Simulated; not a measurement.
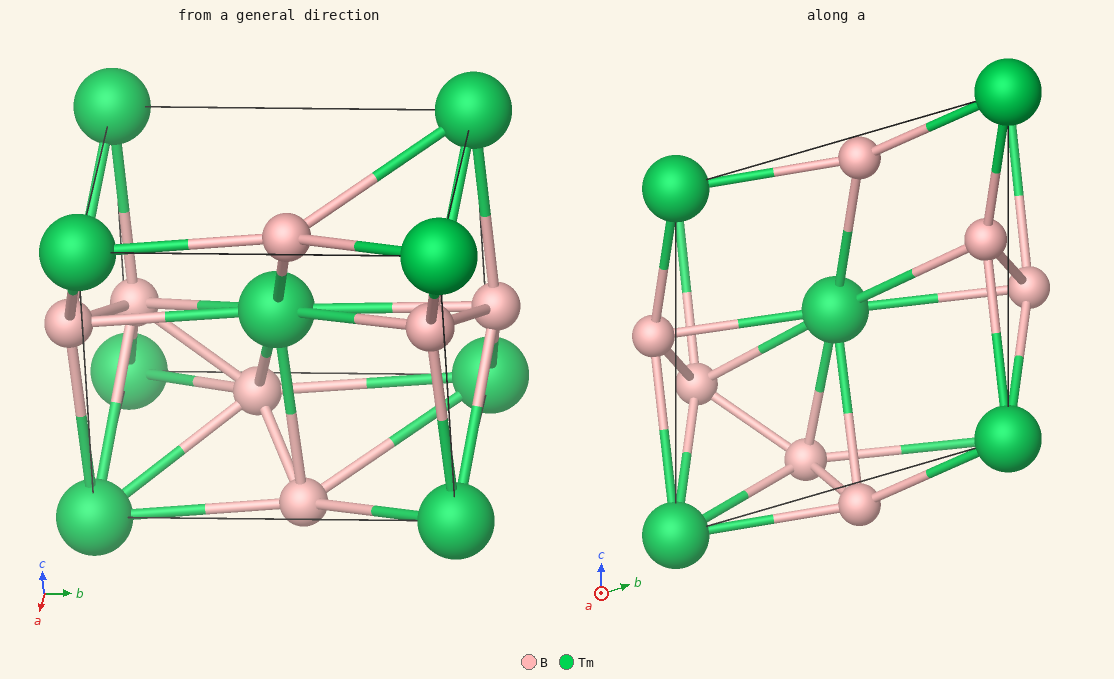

The crystal in a ball-and-stick representation, seen from a general direction and along the a axis. The edges of the unit cell are marked.

Cell constants: a = 3.31 Å, b = 5.04 Å, c = 5.05 Å, α = 69.21°, β = 71.11°, γ = 71.03°.

Pairs joined by sticks: B–B up to 1.95 Å, B–Tm up to 3.21 Å (cut-off distances).

Formula?

Answer. TmB2. The cell holds 2 Tm, 4 B, counting shared atoms by their share.

Identify the parent structure behind the distortion.

Answer. It is a distorted form of a primitive hexagonal structure, space group P6/mmm (No. 191) within 0.45 Å: AlB₂ type.

Provenance: a known structure type with the cell strained and the atoms shaken on purpose; not relaxed. The program was used for an electronic-structure calculation on it.

Cost: the run behind this (6 atoms in its input) needed 6.4 min of wall time on one thread (processor not recorded). The program was a development build.
